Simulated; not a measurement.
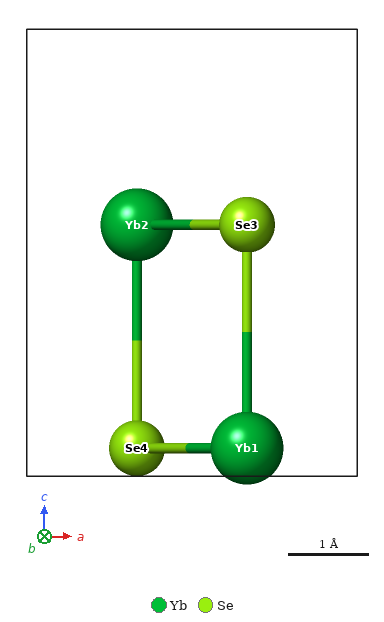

Figure 1. The starting structure (ball-and-stick view of the cell of the calculation, along the b axis; atoms are numbered from 1 in the order of the input). Near neighbours in the crystal (not all of them lie inside the picture): Yb has 5 Se at 2.78 to 2.82 Å; Se has 5 Yb at 2.78 to 2.82 Å.

## Geometry relaxation, with input and output: YbSe

System: YbSe (P6₃/mmc, 4 atoms in the cell).
Method: DFT PBEsol, scalar-relativistic, plane waves, PAW.

The structure was built on a prototype by a generator; it need not be a known phase. The run did not end well. It belongs to a series of runs on one base structure; here: volume × 0.960. Figures and captions count atoms from 1; the log counts them from 0 in places.

Input
```yaml
crystal:
  lattice:
    - [4.81238544, 0.0, 0.0]
    - [-2.40619272, 4.1676480439, 0.0]
    - [0.0, 0.0, 5.6379177618]
  atoms:
    - { symbol: Yb, position: [0.6666666667, 0.3333333333, 0.0626] }
    - { symbol: Yb, position: [0.3333333333, 0.6666666667, 0.5626] }
    - { symbol: Se, position: [0.6666666667, 0.3333333333, 0.5626] }
    - { symbol: Se, position: [0.3333333333, 0.6666666667, 0.0626] }
basis:
  ecutwfc: 420
  ecutrho_ratio: 4
kpoints:
  mp_grid: { grid: [8, 8, 6] }
hamiltonian:
  xc: pbesol
scf:
  occupations: { method: gaussian, width: 0.05 }
output:
  forces: true
  stress: true
  eigenvalues: true
relax:
  f_tol: 0.01
  max_steps: 40
  cell: { stress_tol: 0.1, fix: [volume] }
```

Run as:
```bash
dft run input.yaml --threads 4 --pin off --max-ram 4096MiB --backend cpu --events-out ev --progress --plain --runs-dir out
```

Log
```
Engine: dft, x86_64-unknown-linux-gnu
Pseudopotentials: kind: paw
Pseudopotential: Yb, paw, valence charge 24, recommended cutoff 420 eV (normal), Yb.paw
Pseudopotential: Se, paw, valence charge 16, recommended cutoff 420 eV (normal), Se.paw
Functional definition: PBEsol
  exchange = pbesol_x
  correlation = pbesol_c
Crystal: 4 atoms, lattice volume = 113.076 Å³
Basis set: ecut = 420 eV, 2227 PW (Γ), exchange–correlation on 72×72×80 points (8 copies of the dense FFT grid, shifted against one another)
Bands: 48, of which v1, the nominal top of the filled ones, is band 40 counted from 1 (39 counted from 0)
Symmetry: 24 space group operations
Space group: P63/mmc (ITA 194), of the structure as read, at distance tolerance 4.8e-5 Å
k-points: 40 of 384
Non-local potential: Yb, projectors of the file, l = 0: 3, l = 1: 2, l = 2: 2, l = 3: 3
Non-local potential: Se, projectors of the file, l = 0: 2, l = 1: 2, l = 2: 3, l = 3: 1
PAW form: soft (Blöchl's): semilocal exchange-correlation on the pseudo side does not see the compensation charge
PAW frozen core: Yb, regenerated for the run's functional, and the local potential with it (the file was generated under x = pbe(κ = 0.804, μ = 0.2195149727645171), c = pbe(β = 0.06672455060314922))
PAW frozen core: Se, regenerated for the run's functional, and the local potential with it (the file was generated under x = pbe(κ = 0.804, μ = 0.2195149727645171), c = pbe(β = 0.06672455060314922))
PAW one-centre angular grid: Yb, 590 points (default); XC on 64 Gauss nodes
PAW one-centre angular grid: Se, 590 points (default); XC on 64 Gauss nodes
Initial density: superposition of atomic densities (neutral atoms: chi_scale 0, normalization atom), corrected by the library's trained network
Initial wavefunctions: pseudopotential atomic-orbital guess
Functional: x = pbesol(κ = 0.804, μ = 0.12345679012345678), c = pbesol(β = 0.046)
SCF iter   1: F=—  HF=-38208.512927 eV  |F-HF|=—  |Δ(HF+E_count)|=         —  Δρ=4.98e-3  dr2=2.64e-2  ethr=1.77e-3  ⟨swp⟩=6.5  Hψ=7211  notcnv=0  defer=6
preconditioner: auto → LDOS  [metal: Δε(μ)=0.041 eV  Ē_g=10.060 eV  σ=0.050 eV  W_gap=0.39  n_scr=22 (ndim 8)  ℏωp=26.1 eV  f_vac=0.189  D(μ)=1.18/eV (n_scr^D=2)  β→1.0]
SCF iter   2: F=—  HF=-38208.510184 eV  |F-HF|=—  |Δ(HF+E_count)|=   2.74e-3  Δρ=8.41e-3  dr2=6.35e-2  ethr=3.31e-5  ⟨swp⟩=3.5  Hψ=5314  notcnv=0  defer=118
preconditioner: auto → Resta (q_TF=auto, 2.575 Å⁻¹)  ε∞=7.6  [insulator: Δε(μ)=0.069 eV  Ē_g=10.180 eV  σ=0.050 eV  W_gap=0.62  n_scr=22 (ndim 8)  ℏωp=26.1 eV  f_vac=0.185  D(μ)=0.57/eV (n_scr^D=0)  ε∞_Penn≈7.6  β→0.5]
SCF iter   3: F=—  HF=-38208.497694 eV  |F-HF|=—  |Δ(HF+E_count)|=   1.25e-2  Δρ=4.00e-3  dr2=1.51e-2  ethr=3.31e-5  ⟨swp⟩=3.0  Hψ=3948  notcnv=0  defer=118
SCF iter   4: F=—  HF=-38208.494933 eV  |F-HF|=—  |Δ(HF+E_count)|=   2.76e-3  Δρ=7.23e-4  dr2=4.43e-4  ethr=1.89e-5  ⟨swp⟩=2.0  Hψ=2717  notcnv=0  defer=113
SCF iter   5: F=—  HF=-38208.494779 eV  |F-HF|=—  |Δ(HF+E_count)|=   1.54e-4  Δρ=2.85e-4  dr2=5.48e-5  ethr=5.54e-7  ⟨swp⟩=2.0  Hψ=3501  notcnv=0  defer=111
SCF iter   6: F=—  HF=-38208.494806 eV  |F-HF|=—  |Δ(HF+E_count)|=   2.63e-5  Δρ=9.10e-5  dr2=8.26e-6  ethr=6.85e-8  ⟨swp⟩=2.4  Hψ=3290  notcnv=0  defer=111
SCF iter   7: F=—  HF=-38208.494812 eV  |F-HF|=—  |Δ(HF+E_count)|=   6.33e-6  Δρ=5.60e-5  dr2=3.57e-6  ethr=1.03e-8  ⟨swp⟩=2.1  Hψ=2576  notcnv=0  defer=111
SCF iter   8: F=—  HF=-38208.494812 eV  |F-HF|=—  |Δ(HF+E_count)|=   5.19e-8  Δρ=8.92e-6  dr2=1.53e-7  ethr=4.47e-9  ⟨swp⟩=2.4  Hψ=3144  notcnv=0  defer=111
SCF iter   9: F=—  HF=-38208.494812 eV  |F-HF|=—  |Δ(HF+E_count)|=   7.02e-8  Δρ=1.41e-5  dr2=2.08e-7  ethr=1.25e-10  ⟨swp⟩=11.1  Hψ=10932  notcnv=0
SCF iter  10: F=-38208.494812 eV  HF=-38208.494812 eV  |F-HF|=4.72e-8  |Δ(HF+E_count)|=   1.17e-8  Δρ=5.84e-6  dr2=3.91e-8  ethr=1.25e-10  ⟨swp⟩=4.0  Hψ=7823  notcnv=0
SCF 1 converged in 10 iterations: F = -38208.494812 eV  dr2 = 3.91e-8
  greatest PAW one-centre occupation: 1.000 electrons in one spin orbital (limit 2), on the Se atom at site 3 (counted from 0), in its partial waves of l = 2
relax step   1: F+E_penalty+E_count = -38208.49481197 eV  Δ(F+E_penalty+E_count) = +0.000e0 eV  max|allowed force component| = 1.850e-16 eV/Å  Δτ_max = 0.0000 Å  P = +1.943 GPa  Ω = 113.076 Å³  fix = [volume]  reactions: volume +1.943 GPa  (10 SCF iters, dr2 threshold 1.00e-7 eV, accepted)
Initial density: handed on by an earlier stage of this run
Initial wavefunctions: those handed on with the density
iter 1 solved again at ethr=1.04e-7 eV; its pass at ethr=3.10e-3 eV (dr2=8.33e-5 eV) is discarded
SCF iter   1: F=—  HF=-38208.494955 eV  |F-HF|=—  |Δ(HF+E_count)|=         —  Δρ=2.89e-4  dr2=1.12e-4  ethr=1.04e-7  ⟨swp⟩=3.0  Hψ=10156  notcnv=0
preconditioner: auto → Resta (q_TF=auto, 2.575 Å⁻¹)  ε∞=7.7  [insulator: Δε(μ)=0.082 eV  Ē_g=10.099 eV  σ=0.050 eV  W_gap=0.73  n_scr=22 (ndim 8)  ℏωp=26.1 eV  f_vac=0.186  D(μ)=0.73/eV (n_scr^D=0)  ε∞_Penn≈7.7]
SCF iter   2: F=—  HF=-38208.494948 eV  |F-HF|=—  |Δ(HF+E_count)|=   6.97e-6  Δρ=3.71e-4  dr2=1.45e-4  ethr=1.04e-7  ⟨swp⟩=2.8  Hψ=3643  notcnv=0
preconditioner: auto → LDOS  [insulator: Δε(μ)=0.082 eV  Ē_g=10.095 eV  σ=0.050 eV  W_gap=0.73  n_scr=22 (ndim 8)  ℏωp=26.1 eV  f_vac=0.186  D(μ)=0.77/eV (n_scr^D=2)  ε∞_Penn≈7.7  β→1.0]
SCF iter   3: F=—  HF=-38208.494916 eV  |F-HF|=—  |Δ(HF+E_count)|=   3.19e-5  Δρ=1.11e-4  dr2=1.73e-5  ethr=1.04e-7  ⟨swp⟩=2.0  Hψ=2479  notcnv=0
SCF iter   4: F=—  HF=-38208.494925 eV  |F-HF|=—  |Δ(HF+E_count)|=   8.79e-6  Δρ=4.86e-5  dr2=2.71e-6  ethr=2.17e-8  ⟨swp⟩=2.0  Hψ=2240  notcnv=0
SCF iter   5: F=—  HF=-38208.494924 eV  |F-HF|=—  |Δ(HF+E_count)|=   5.50e-7  Δρ=1.44e-5  dr2=1.86e-7  ethr=3.38e-9  ⟨swp⟩=2.0  Hψ=3474  notcnv=0
SCF iter   6: F=-38208.494924 eV  HF=-38208.494924 eV  |F-HF|=7.85e-8  |Δ(HF+E_count)|=  2.18e-11  Δρ=7.59e-6  dr2=6.01e-8  ethr=1.26e-10  ⟨swp⟩=6.2  Hψ=9214  notcnv=0
SCF 2 converged in 6 iterations: F = -38208.494924 eV  dr2 = 6.01e-8
relax step   2: F+E_penalty+E_count = -38208.49492427 eV  Δ(F+E_penalty+E_count) = -1.123e-4 eV  max|allowed force component| = 1.480e-16 eV/Å  Δτ_max = 0.0000 Å  P = +1.924 GPa  Ω = 113.076 Å³  energy of the carried Pulay correction = +2.696e-7 eV  fix = [volume]  reactions: volume +1.924 GPa  (6 SCF iters, dr2 threshold 1.01e-7 eV, accepted)
iter 1 solved again at ethr=1.22e-8 eV; its pass at ethr=3.10e-3 eV (dr2=9.80e-6 eV) is discarded
SCF iter   1: F=—  HF=-38208.494960 eV  |F-HF|=—  |Δ(HF+E_count)|=         —  Δρ=1.01e-4  dr2=1.35e-5  ethr=1.22e-8  ⟨swp⟩=3.0  Hψ=10002  notcnv=0
preconditioner: auto → Resta (q_TF=auto, 2.575 Å⁻¹)  ε∞=7.7  [insulator: Δε(μ)=0.082 eV  Ē_g=10.098 eV  σ=0.050 eV  W_gap=0.73  n_scr=22 (ndim 8)  ℏωp=26.1 eV  f_vac=0.186  D(μ)=0.75/eV (n_scr^D=0)  ε∞_Penn≈7.7]
SCF iter   2: F=—  HF=-38208.494973 eV  |F-HF|=—  |Δ(HF+E_count)|=   1.30e-5  Δρ=1.36e-4  dr2=1.92e-5  ethr=1.22e-8  ⟨swp⟩=2.0  Hψ=2960  notcnv=0
SCF iter   3: F=—  HF=-38208.494972 eV  |F-HF|=—  |Δ(HF+E_count)|=   7.84e-7  Δρ=1.38e-4  dr2=1.90e-5  ethr=1.22e-8  ⟨swp⟩=2.9  Hψ=3242  notcnv=0
SCF iter   4: F=—  HF=-38208.494968 eV  |F-HF|=—  |Δ(HF+E_count)|=   3.87e-6  Δρ=3.36e-5  dr2=1.26e-6  ethr=1.22e-8  ⟨swp⟩=2.0  Hψ=2478  notcnv=0
SCF iter   5: F=-38208.494968 eV  HF=-38208.494968 eV  |F-HF|=5.14e-9  |Δ(HF+E_count)|=   2.40e-7  Δρ=3.98e-6  dr2=1.38e-8  ethr=3.49e-11  ⟨swp⟩=6.1  Hψ=11417  notcnv=0
SCF 3 converged in 5 iterations: F = -38208.494968 eV  dr2 = 1.38e-8
relax step   3: F+E_penalty+E_count = -38208.49496776 eV  Δ(F+E_penalty+E_count) = -4.349e-5 eV  max|allowed force component| = 3.331e-16 eV/Å  Δτ_max = 0.0000 Å  P = +1.930 GPa  Ω = 113.076 Å³  energy of the carried Pulay correction = +1.766e-7 eV  fix = [volume]  reactions: volume +1.930 GPa  (5 SCF iters, dr2 threshold 2.79e-8 eV, accepted)
```

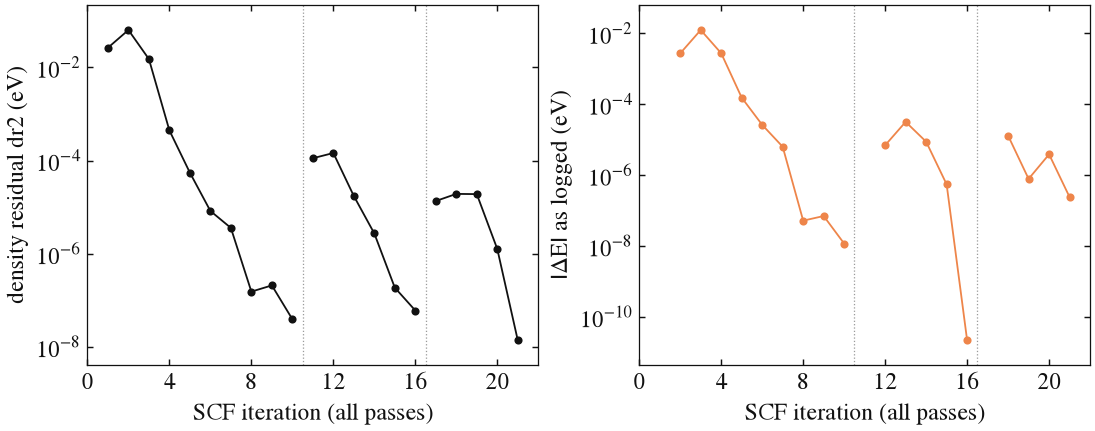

Figure 2. Convergence of the self-consistent field: density residual dr2 and size of the energy change against the SCF iteration. The dotted lines part the SCF passes of the relaxation: geometry steps, rejected trials and re-solves on a re-selected basis. The passes take 10, 6 and 5 iterations.

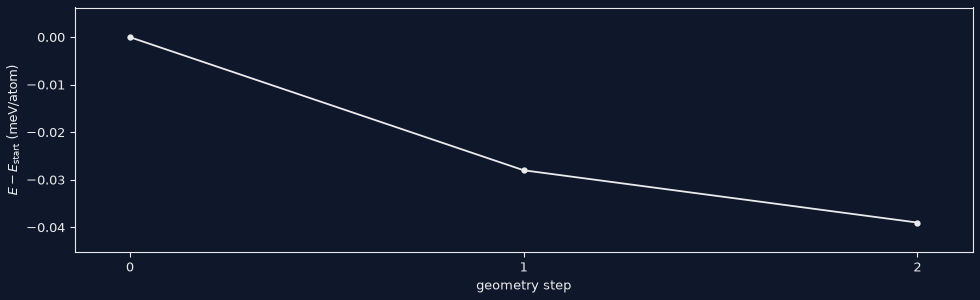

Figure 3. Progress of the relaxation, step by step (the first geometry is step 0 here and step 1 in the log). The run was cut off at its time limit before it had confirmed the relaxation, so the last structure need not be the relaxed one. The atoms keep their places relative to the cell (all moves are under 0.005 Å). Among the contacts that change: Yb1–Se3 2.819 → 2.823 Å. The space group stays P6_3/mmc (No. 194). The energy falls by next to nothing (0.0 meV per atom) in 2 geometry steps. All forces vanish by symmetry, so only the cell relaxes. The pressure goes from 1.94 to 1.93 GPa. (Atoms are counted from 1 in the order of the input.)

```
Step cancelled. What follows is not a result of the run: it is the report of the last solve that finished, which converged after 5 SCF iterations.
Free energy (F): -38208.494968 eV
Harris-Foulkes:  -38208.494968 eV  (|F-HF|=5.14e-9)
Internal energy: -38208.494036 eV  (E = F + TS)
E sigma→0 (E₀):  -38208.494502 eV
Entropy (-TS):   -0.000932 eV (-0.233 meV/atom)
Fermi energy:    10.905831 eV
--- Per-component energies (eV) ---
  E_band       = -697.159198
  E_kinetic    = 958.434927
  E_local      = -18186.861435  (includes V_loc(G=0)·N_el)
  E_nonlocal   = -75.939751
  E_hartree    = 8275.998104
  E_xc         = -535.996619
  E_vxc        = -608.650271  (∫ρ·V_xc dr)
  E_paw        = -18209.947331  (= ΣΔE_a)
  E_vpaw       = 663.866222  (= ΣTr[D̂ρ^β])
  E_aug_tail   = -0.001157  (compensation charges beyond the density's cutoff)
  E_ewald      = -10438.456062
  E_core_change = 4.275289  (= ΣΔE_core)
  E_smearing   = -0.000932  (= −TS)
  E_closure    = 0.000000  (closes the sum)
  Σ components = -38208.494968   (vs F -38208.494968, Δ=0.00e0)
--- Forces (eV/Å), atoms counted from 1 ---
  atom   1  Yb     0.00000000    -0.00000000     0.00000000
  atom   2  Yb     0.00000000     0.00000000     0.00000000
  atom   3  Se     0.00000000    -0.00000000     0.00000000
  atom   4  Se     0.00000000     0.00000000     0.00000000
  max |Σ_I F_I| component: 8.79e-17 eV/Å
--- Stress (GPa, compression-positive) ---
        1.892138       0.000000       0.000000
        0.000000       1.892138       0.000000
        0.000000       0.000000       1.891408
  P = ⅓ Tr σ = 1.8919 GPa (18.919 kbar)
--- Band table (eV; the first three rows and the last of 40) ---
  k-point 0: bands = ["-40.6016", "-40.5946", "-37.3316", "-37.3316", "-37.3316", "-37.3316", "-37.3311", "-37.3299", "-37.3232", "-37.3232", "-37.3228", "-37.3228", "-13.1531", "-13.1118", "-13.1118", "-13.0466", "-13.0466", "-12.9858", "-3.3910", "-2.7321", "6.5463", "6.8487", "6.8487", "7.1727", "7.1727", "8.4743", "10.4220", "10.5958", "10.5958", "10.6186", "10.6277", "10.6277", "10.6374", "10.6374", "10.6545", "10.6575", "10.6687", "10.7140", "10.7140", "11.0036", "11.2759", "12.2314", "12.2314", "13.3263", "13.5820", "14.9647", "14.9647", "15.6564"]
  k-point 1: bands = ["-40.6011", "-40.5950", "-37.3316", "-37.3316", "-37.3316", "-37.3316", "-37.3311", "-37.3301", "-37.3231", "-37.3231", "-37.3228", "-37.3228", "-13.1459", "-13.1074", "-13.1074", "-13.0509", "-13.0509", "-13.0013", "-3.3012", "-2.7211", "6.3493", "6.8422", "6.8422", "7.1135", "7.1135", "7.8551", "10.4975", "10.5902", "10.5902", "10.6112", "10.6112", "10.6137", "10.6501", "10.6501", "10.6552", "10.6555", "10.6677", "10.7001", "10.7001", "10.8462", "11.4745", "12.5391", "12.5391", "13.4521", "14.5685", "15.1060", "15.1060", "15.6909"]
  k-point 2: bands = ["-40.5997", "-40.5962", "-37.3316", "-37.3316", "-37.3316", "-37.3316", "-37.3311", "-37.3305", "-37.3231", "-37.3231", "-37.3229", "-37.3229", "-13.1235", "-13.0953", "-13.0953", "-13.0627", "-13.0627", "-13.0403", "-3.0813", "-2.7344", "6.0706", "6.8376", "6.8420", "6.8420", "6.9890", "6.9890", "10.5772", "10.5815", "10.5815", "10.5924", "10.5924", "10.6172", "10.6464", "10.6581", "10.6616", "10.6616", "10.6652", "10.6819", "10.6819", "10.7172", "11.8770", "13.1314", "13.3475", "13.3475", "15.3862", "15.3862", "15.6516", "15.6516"]
  k-point 39: bands = ["-40.5976", "-40.5976", "-37.3316", "-37.3316", "-37.3312", "-37.3312", "-37.3311", "-37.3311", "-37.3230", "-37.3230", "-37.3230", "-37.3230", "-13.2061", "-13.2061", "-13.0967", "-13.0967", "-13.0007", "-13.0007", "-2.5255", "-2.5255", "5.3350", "5.3350", "6.9961", "6.9961", "7.3907", "7.3907", "10.5914", "10.5914", "10.6004", "10.6004", "10.6164", "10.6164", "10.6346", "10.6346", "10.6434", "10.6434", "10.6862", "10.6862", "10.7173", "10.7173", "12.0623", "12.0623", "14.1850", "14.1850", "14.7706", "14.7706", "15.6048", "15.6048"]
End of that report.
Error: SIGTERM received: cancelled by the caller after 3 completed ionic steps
```

Trajectory as extended XYZ (Å, eV, eV/Å), 3 frames, from step=1 to step=3
```
4
Lattice="4.8124 0.0000 0.0000 -2.4062 4.1676 0.0000 0.0000 0.0000 5.6379" Properties=species:S:1:pos:R:3:forces:R:3 step=1 energy=-38208.49481 pressure_GPa=1.94
Yb    2.4062    1.3892    0.3529    0.0000   0.0000   0.0000
Yb    0.0000    2.7784    3.1719    0.0000   0.0000   0.0000
Se    2.4062    1.3892    3.1719    0.0000   0.0000   0.0000
Se    0.0000    2.7784    0.3529    0.0000   0.0000   0.0000
4
Lattice="4.8070 0.0000 0.0000 -2.4035 4.1630 0.0000 0.0000 0.0000 5.6506" Properties=species:S:1:pos:R:3:forces:R:3 step=2 energy=-38208.49492 pressure_GPa=1.92
Yb    2.4035    1.3877    0.3537    0.0000   0.0000   0.0000
Yb    0.0000    2.7753    3.1790    0.0000   0.0000   0.0000
Se    2.4035    1.3877    3.1790    0.0000   0.0000   0.0000
Se    0.0000    2.7753    0.3537    0.0000   0.0000   0.0000
4
Lattice="4.8088 0.0000 0.0000 -2.4044 4.1646 0.0000 0.0000 0.0000 5.6462" Properties=species:S:1:pos:R:3:forces:R:3 step=3 energy=-38208.49497 pressure_GPa=1.93
Yb    2.4044    1.3882    0.3535    0.0000   0.0000   0.0000
Yb    0.0000    2.7764    3.1766    0.0000   0.0000   0.0000
Se    2.4044    1.3882    3.1766    0.0000   0.0000   0.0000
Se    0.0000    2.7764    0.3535    0.0000   0.0000   0.0000
```

What the run reported

| quantity | value |
| --- | --- |
| outcome | stopped at the time limit |
| space group (tolerance 0.01 Å) | P6₃/mmc (194) |
| final cell | a = 4.809 Å, b = 4.809 Å, c = 5.646 Å, α = 90.00°, β = 90.00°, γ = 120.00° |
| hardware | 4 threads of an x86-64 CPU, shared host |
| wall time | 17 s (CPU time 60 s) |
| peak memory | 0.58 GiB |

Diagnosis

The run was cut off by its time limit, so the output is incomplete.
